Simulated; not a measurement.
## Geometry relaxation of AlN

- system: AlN (8 atoms in the cell)
- method: DFT PBE, scalar-relativistic, plane waves, PAW, no spin polarisation

The structure was made by a generator, so it may or may not be a known phase.

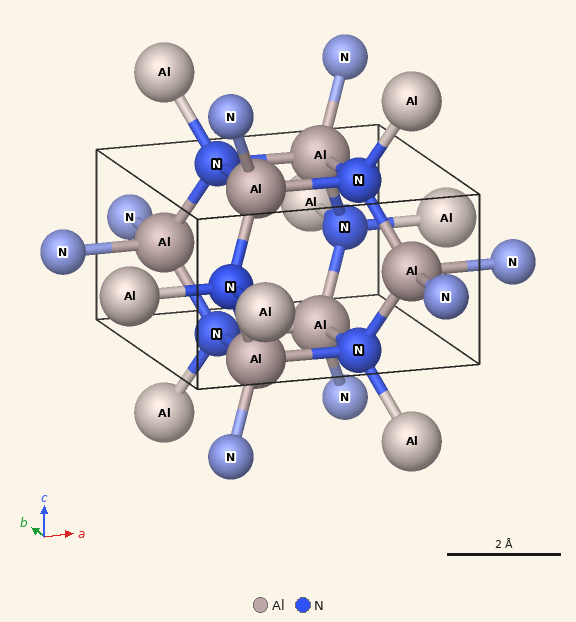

Fig. 1: The structure as given in the input (ball-and-stick view of the cell of the calculation, seen slightly off an axis; neighbours outside the cell are drawn fainter). Near neighbours in the crystal (not all of them lie inside the picture): Al has 4 N at 1.88 to 1.93 Å; N has 4 Al at 1.88 to 1.93 Å.

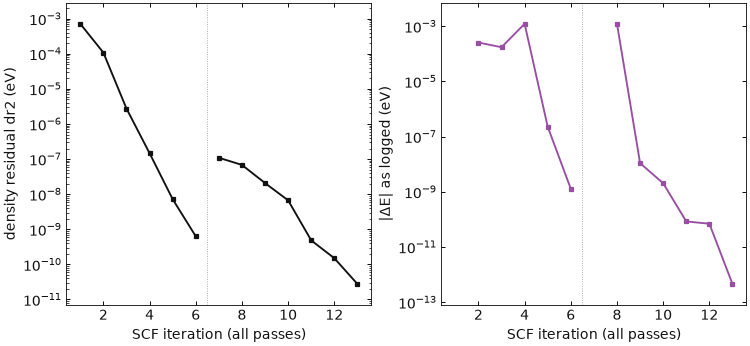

Fig. 2: Convergence of the self-consistent field: density residual dr2 and size of the energy change against the SCF iteration. The dotted lines part the SCF passes of the relaxation: geometry steps, rejected trials and re-solves on a re-selected basis. The passes take 6 and 7 iterations.

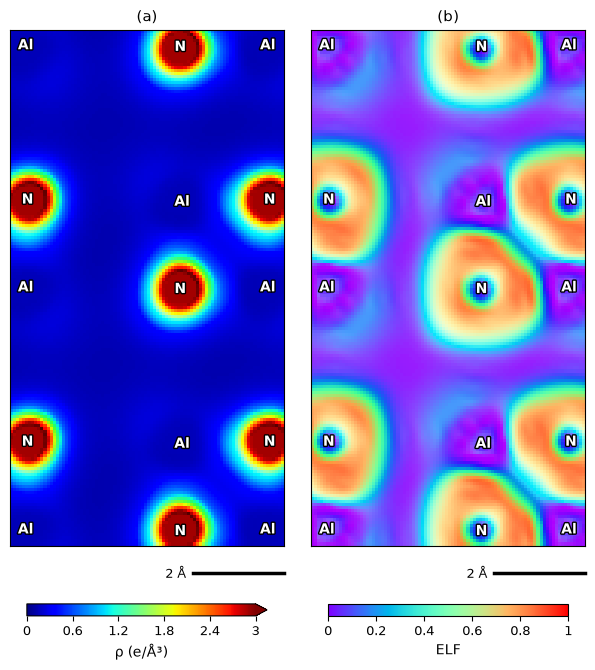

Fig. 3: (a) valence electron density; (b) ELF on the (001) plane of the conventional cell. The section cuts through Al and N sites. Al–N (1.93 Å): the density is about 0.64 e/Å³ at the midpoint; the ELF is about 0.85 at the midpoint. Away from the nuclei the density in this plane falls to 0.04 e/Å³ at its lowest. The fields are those of the smooth PAW valence density.

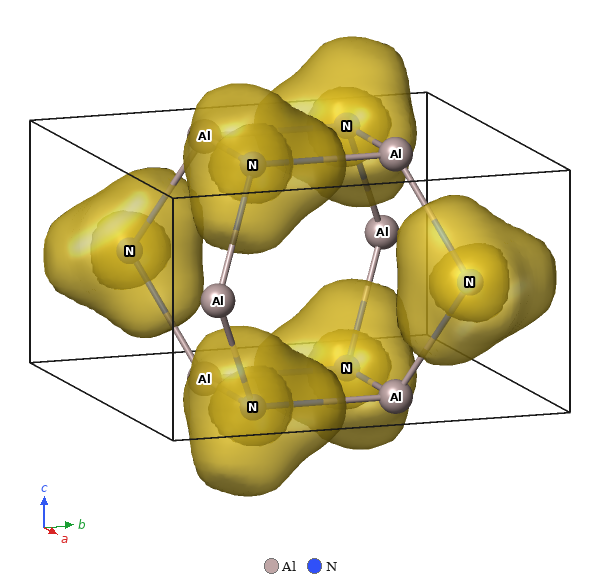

Fig. 4: Isosurface of the ELF at 0.75 (yellow), seen slightly off an axis. Only the valence region is drawn (cores and ρ < 0.01 e/Å³ removed). Sticks mark near contacts. The outline is the cell set on symmetry axes. Al–N (1.93 Å): the ELF is about 0.85 at the midpoint.

These pictures come from the run below.

**The input**
```yaml
crystal:
  lattice:
    - [5.3291138, 0.0, 0.0]
    - [0.0, 5.3291138, 0.0]
    - [0.0, 0.0, 3.1218369]
  atoms:
    - { symbol: Al, position: [0.676986, 0.676986, 0.0] }
    - { symbol: Al, position: [0.176986, 0.823014, 0.5] }
    - { symbol: Al, position: [0.823014, 0.176986, 0.5] }
    - { symbol: Al, position: [0.323014, 0.323014, 0.0] }
    - { symbol: "N", position: [0.815421, 0.815421, 0.5] }
    - { symbol: "N", position: [0.184579, 0.184579, 0.5] }
    - { symbol: "N", position: [0.684579, 0.315421, 0.0] }
    - { symbol: "N", position: [0.315421, 0.684579, 0.0] }
basis:
  ecutwfc: 420
kpoints:
  mp_grid: { grid: [4, 4, 8] }
hamiltonian:
  xc: pbe
scf:
  occupations: { method: gaussian, width: 0.02 }
output:
  forces: true
  stress: true
  eigenvalues: true
  write_density: true
  write_potential: true
  elf: true
  volumetric_format: npy
relax:
  adjacent_minimum: "off"
  f_tol: 0.01
  max_steps: 80
  cell: { stress_tol: 0.05 }
```

Launched with:
```bash
dft run input.yaml --threads 4 --pin off --max-ram 8192MiB --backend cpu --events-out ev --progress --plain --runs-dir out
```

**The program's output**
```
Engine: dft, aarch64-unknown-linux-gnu
Pseudopotentials: kind: paw
Pseudopotential: Al, paw, valence charge 3, recommended cutoff 420 eV (normal), Al.paw
Pseudopotential: N, paw, valence charge 5, recommended cutoff 420 eV (normal), N.paw
Functional definition: PBE
  parameter kappa = 0.804
  parameter beta = 0.06672455060314922
  exchange = pbe_x(kappa = kappa, mu = beta*pi^2/3)
  correlation = pbe_c(beta = beta)
Crystal: 8 atoms, lattice volume = 88.658 Å³
Basis set: ecut = 420 eV, 1747 PW (Γ), exchange–correlation on 72×72×48 points (8 copies of the dense FFT grid, shifted against one another)
Bands: 24, of which v1, the nominal top of the filled ones, is band 16 counted from 1 (15 counted from 0)
Symmetry: 16 space group operations
Space group: P42/mnm (ITA 136), of the structure as read, at distance tolerance 4.5e-5 Å
k-points: 30 of 128
Non-local potential: Al, projectors of the file, l = 0: 2, l = 1: 2, l = 2: 1
Non-local potential: N, projectors of the file, l = 0: 2, l = 1: 2, l = 2: 1
PAW form: soft (Blöchl's): semilocal exchange-correlation on the pseudo side does not see the compensation charge
PAW one-centre angular grid: Al, 110 points (default); XC on 64 Gauss nodes
PAW one-centre angular grid: N, 110 points (default); XC on 64 Gauss nodes
Initial density: superposition of atomic densities (neutral atoms: chi_scale 0, normalization atom), corrected by the library's trained network
Initial wavefunctions: pseudopotential atomic-orbital guess
Functional: x = pbe(κ = 0.804, μ = 0.2195149727645171), c = pbe(β = 0.06672455060314922)
SCF iter   1: F=—  HF=-3696.767683 eV  |F-HF|=—  |Δ(HF+E_count)|=         —  Δρ=1.19e-3  dr2=7.14e-4  ethr=1.77e-3  ⟨swp⟩=6.4  Hψ=3960  notcnv=0
preconditioner: auto → none  [insulator: Δε(μ)=3.739 eV  Ē_g=12.894 eV  σ=0.020 eV  W_gap=1.00  n_scr=10 (ndim 8)  ℏωp=22.3 eV  f_vac=0.000  D(μ)=0.00/eV (n_scr^D=0)  ε∞_Penn≈4.0]
SCF iter   2: F=—  HF=-3696.767939 eV  |F-HF|=—  |Δ(HF+E_count)|=   2.56e-4  Δρ=5.11e-4  dr2=1.08e-4  ethr=2.23e-6  ⟨swp⟩=2.0  Hψ=1443  notcnv=0  defer=32
SCF iter   3: F=—  HF=-3696.768112 eV  |F-HF|=—  |Δ(HF+E_count)|=   1.73e-4  Δρ=8.26e-5  dr2=2.75e-6  ethr=3.37e-7  ⟨swp⟩=2.8  Hψ=1243  notcnv=0  defer=32
SCF iter   4: F=—  HF=-3696.769332 eV  |F-HF|=—  |Δ(HF+E_count)|=   1.22e-3  Δρ=2.04e-5  dr2=1.47e-7  ethr=8.59e-9  ⟨swp⟩=2.0  Hψ=1100  notcnv=0  defer=32
iter 5 did not close the SCF: its close was put off for the readings that it lacked (scf_convergence_deferred on its scf_iter line)
SCF iter   5: F=-3696.769332 eV  HF=-3696.769332 eV  |F-HF|=1.36e-9  |Δ(HF+E_count)|=   2.27e-7  Δρ=3.72e-6  dr2=7.20e-9  ethr=4.58e-10  ⟨swp⟩=2.0  Hψ=1095  notcnv=0  defer=32
SCF iter   6: F=-3696.769332 eV  HF=-3696.769332 eV  |F-HF|=5.91e-11  |Δ(HF+E_count)|=   1.28e-9  Δρ=1.10e-6  dr2=6.31e-10  ethr=2.25e-11  ⟨swp⟩=8.1  Hψ=4097  notcnv=0
SCF 1 converged in 6 iterations: F = -3696.769332 eV  dr2 = 6.31e-10
  greatest PAW one-centre occupation: 0.787 electrons in one spin orbital (limit 2), on the N atom at site 7 (counted from 0), in its partial waves of l = 0
relax step   1: F+E_penalty+E_count = -3696.76933182 eV  Δ(F+E_penalty+E_count) = +0.000e0 eV  max|allowed force component| = 9.438e-4 eV/Å  Δτ_max = 0.0000 Å  P = +0.041 GPa  Ω = 88.658 Å³  (6 SCF iters, dr2 threshold 1.00e-7 eV, accepted)
Initial density: handed on by an earlier stage of this run
Initial wavefunctions: pseudopotential atomic-orbital guess (no wavefunctions were taken with the density)
iter 1 solved again at ethr=3.94e-8 eV; its pass at ethr=3.10e-3 eV (dr2=1.26e-5 eV) is discarded
SCF iter   1: F=—  HF=-3696.768118 eV  |F-HF|=—  |Δ(HF+E_count)|=         —  Δρ=1.35e-5  dr2=1.09e-7  ethr=3.94e-8  ⟨swp⟩=3.0  Hψ=5979  notcnv=0
preconditioner: auto → none  [insulator: Δε(μ)=3.740 eV  Ē_g=12.896 eV  σ=0.020 eV  W_gap=1.00  n_scr=10 (ndim 8)  ℏωp=22.3 eV  f_vac=0.000  D(μ)=0.00/eV (n_scr^D=0)  ε∞_Penn≈4.0]
SCF iter   2: F=—  HF=-3696.769332 eV  |F-HF|=—  |Δ(HF+E_count)|=   1.21e-3  Δρ=9.69e-6  dr2=6.82e-8  ethr=3.41e-10  ⟨swp⟩=3.3  Hψ=1586  notcnv=0
SCF iter   3: F=—  HF=-3696.769332 eV  |F-HF|=—  |Δ(HF+E_count)|=   1.09e-8  Δρ=5.63e-6  dr2=2.07e-8  ethr=2.13e-10  ⟨swp⟩=1.1  Hψ=766  notcnv=0
SCF iter   4: F=—  HF=-3696.769332 eV  |F-HF|=—  |Δ(HF+E_count)|=   2.03e-9  Δρ=3.37e-6  dr2=6.67e-9  ethr=6.46e-11  ⟨swp⟩=1.0  Hψ=720  notcnv=0
SCF iter   5: F=—  HF=-3696.769332 eV  |F-HF|=—  |Δ(HF+E_count)|=  8.41e-11  Δρ=9.45e-7  dr2=4.82e-10  ethr=2.08e-11  ⟨swp⟩=2.6  Hψ=1206  notcnv=0
SCF iter   6: F=—  HF=-3696.769332 eV  |F-HF|=—  |Δ(HF+E_count)|=  6.96e-11  Δρ=5.08e-7  dr2=1.50e-10  ethr=1.51e-12  ⟨swp⟩=1.0  Hψ=720  notcnv=0
SCF iter   7: F=-3696.769332 eV  HF=-3696.769332 eV  |F-HF|=5.46e-12  |Δ(HF+E_count)|=  4.55e-13  Δρ=2.16e-7  dr2=2.76e-11  ethr=1.00e-12  ⟨swp⟩=5.1  Hψ=2663  notcnv=0
SCF 2 converged in 7 iterations: F = -3696.769332 eV  dr2 = 2.76e-11
relax step   2: F+E_penalty+E_count = -3696.76933182 eV  Δ(F+E_penalty+E_count) = -2.456e-10 eV  max|allowed force component| = 9.421e-4 eV/Å  Δτ_max = 0.0000 Å  P = +0.041 GPa  Ω = 88.658 Å³  stress off target by 4.11e-2 GPa  SCF on the basis re-selected at this cell (its energy is not comparable with the rows above)  (7 SCF iters)
basis re-selected at this cell: Δ(F+E_penalty+E_count) = -2.456e-10 eV, ΔP = +0.000 GPa vs the last step (what re-selecting the basis moved, of the pressure what is left beyond the Pulay correction that the steps carried, after the strain that the cell walked since its last selection, with what the two solves' SCF thresholds leave and, on support functions, any second-order correction that the steps lacked; it is no measure of the basis error at this ecutwfc). This SCF's stress stands 4.11e-2 GPa from its target on what of the cell is left free (relax.cell.stress_tol is 5.00e-2 GPa) and its largest allowed force component is 9.42e-4 eV/Å (relax.f_tol is 1.00e-2 eV/Å): within both
SCF converged after 7 iterations
Free energy (F): -3696.769332 eV
Harris-Foulkes:  -3696.769332 eV  (|F-HF|=5.46e-12)
Internal energy: -3696.769332 eV  (E = F + TS)
E sigma→0 (E₀):  -3696.769332 eV
Fermi energy:    8.321678 eV
--- Per-component energies (eV) ---
  E_band       = 40.459895
  E_kinetic    = 634.445145
  E_local      = -960.611931  (includes V_loc(G=0)·N_el)
  E_nonlocal   = 221.042962
  E_hartree    = 334.236439
  E_xc         = -406.191892
  E_vxc        = -430.300689  (∫ρ·V_xc dr)
  E_paw        = -2380.179288  (= ΣΔE_a)
  E_vpaw       = -92.588776  (= ΣTr[D̂ρ^β])
  E_aug_tail   = 0.000396  (compensation charges beyond the density's cutoff)
  E_ewald      = -1139.511162
  E_smearing   = -0.000000  (= −TS)
  E_closure    = 0.000000  (closes the sum)
  Σ components = -3696.769332   (vs F -3696.769332, Δ=0.00e0)
--- Forces (eV/Å), atoms counted from 1 ---
  atom   1  Al    -0.00094207    -0.00094207     0.00000000
  atom   2  Al    -0.00094207     0.00094207     0.00000000
  atom   3  Al     0.00094207    -0.00094207     0.00000000
  atom   4  Al     0.00094207     0.00094207     0.00000000
  atom   5  N      0.00006196     0.00006196     0.00000000
  atom   6  N     -0.00006196    -0.00006196     0.00000000
  atom   7  N     -0.00006196     0.00006196     0.00000000
  atom   8  N      0.00006196    -0.00006196     0.00000000
  max |Σ_I F_I| component: 4.34e-18 eV/Å
--- Stress (GPa, compression-positive) ---
        0.040973       0.000000       0.000000
        0.000000       0.040973       0.000000
        0.000000       0.000000       0.041099
  P = ⅓ Tr σ = 0.0410 GPa (0.410 kbar)
--- Band table (eV; the first three rows and the last of 30) ---
  k-point 0: bands = ["-8.5231", "-6.5734", "-6.5734", "-6.3018", "0.5472", "1.6830", "2.7547", "2.7547", "3.7679", "4.4619", "5.6423", "5.6423", "5.9842", "6.3603", "6.3603", "6.4517", "10.1917", "12.4793", "12.9773", "13.4087", "13.4087", "15.3987", "16.9550", "17.5237"]
  k-point 1: bands = ["-8.3822", "-6.4848", "-6.4848", "-6.2791", "0.6918", "1.8582", "2.8821", "2.8821", "3.7025", "3.8747", "5.0975", "5.0975", "5.3137", "6.2972", "6.2972", "6.3376", "10.7781", "12.7661", "13.2814", "14.0481", "14.0481", "15.2918", "16.8557", "17.0831"]
  k-point 2: bands = ["-7.9839", "-6.2672", "-6.2559", "-6.2559", "1.0692", "2.3712", "2.8358", "3.1316", "3.1316", "3.2855", "4.1401", "4.1401", "4.2483", "5.9336", "6.0551", "6.0551", "11.6905", "12.5485", "14.4384", "14.9826", "15.1153", "15.3038", "15.3038", "15.8957"]
  k-point 29: bands = ["-6.6499", "-6.6499", "-6.0082", "-6.0082", "0.7720", "0.7720", "1.3651", "1.3651", "4.1752", "4.1752", "5.0721", "5.0721", "5.3075", "5.3075", "5.5135", "5.5135", "11.6665", "11.6665", "12.1195", "12.1195", "14.6898", "14.6898", "16.2275", "16.2275"]
--- Relaxed structure (1 steps of the walk, 1 accepted, 1 SCFs on fresh bases) ---
  F+E_penalty+E_count = -3696.76933182 eV   max|allowed force component| = 9.421e-4 eV/Å   (the final SCF, on the basis selected at the relaxed cell)
  cell:  # Å, volume = 88.6585 Å³
    - [5.3291138, 0.0, 0.0]
    - [0.0, 5.3291138, 0.0]
    - [0.0, 0.0, 3.1218369]
  atoms:
    - { symbol: Al, position: [0.676986, 0.676986, 0.0] }
    - { symbol: Al, position: [0.176986, 0.8230139999999999, 0.5] }
    - { symbol: Al, position: [0.8230139999999999, 0.176986, 0.5] }
    - { symbol: Al, position: [0.323014, 0.323014, 0.0] }
    - { symbol: N, position: [0.8154209999999998, 0.8154209999999998, 0.5] }
    - { symbol: N, position: [0.184579, 0.184579, 0.5] }
    - { symbol: N, position: [0.684579, 0.315421, 0.0] }
    - { symbol: N, position: [0.315421, 0.684579, 0.0] }
```

**Trajectory as extended XYZ (Å, eV, eV/Å), 2 frames, from step=1 to step=2**
```
8
Lattice="5.3291 0.0000 0.0000 0.0000 5.3291 0.0000 0.0000 0.0000 3.1218" Properties=species:S:1:pos:R:3:forces:R:3 step=1 energy=-3696.76933 pressure_GPa=0.04
Al    3.6077    3.6077    0.0000   -0.0009  -0.0009   0.0000
Al    0.9432    4.3859    1.5609   -0.0009   0.0009   0.0000
Al    4.3859    0.9432    1.5609    0.0009  -0.0009   0.0000
Al    1.7214    1.7214    0.0000    0.0009   0.0009   0.0000
N     4.3455    4.3455    1.5609    0.0001   0.0001   0.0000
N     0.9836    0.9836    1.5609   -0.0001  -0.0001   0.0000
N     3.6482    1.6809    0.0000   -0.0001   0.0001   0.0000
N     1.6809    3.6482    0.0000    0.0001  -0.0001   0.0000
8
Lattice="5.3291 0.0000 0.0000 0.0000 5.3291 0.0000 0.0000 0.0000 3.1218" Properties=species:S:1:pos:R:3:forces:R:3 step=2 energy=-3696.76933 pressure_GPa=0.04
Al    3.6077    3.6077    0.0000   -0.0009  -0.0009   0.0000
Al    0.9432    4.3859    1.5609   -0.0009   0.0009   0.0000
Al    4.3859    0.9432    1.5609    0.0009  -0.0009   0.0000
Al    1.7214    1.7214    0.0000    0.0009   0.0009   0.0000
N     4.3455    4.3455    1.5609    0.0001   0.0001   0.0000
N     0.9836    0.9836    1.5609   -0.0001  -0.0001   0.0000
N     3.6482    1.6809    0.0000   -0.0001   0.0001   0.0000
N     1.6809    3.6482    0.0000    0.0001  -0.0001   0.0000
```

**Summary**

```tsv
quantity	value
outcome	converged
space group (tolerance 0.01 Å)	P4₂/mnm (136)
electrons treated	32
free energy	−3696.7693 eV
Fermi energy	8.322 eV
gap on the k-point mesh	3.74 eV
pressure	0.04 GPa
final volume	88.66 Å³
largest force (length of the vector) at the end	0.001 eV/Å
final cell	a = 5.329 Å, b = 5.329 Å, c = 3.122 Å, α = 90.00°, β = 90.00°, γ = 90.00°
hardware	4 threads of Arm Neoverse V2, 24 GiB of memory available, shared host
wall time	2.7 s (CPU time 9.4 s)
peak memory	0.38 GiB
```
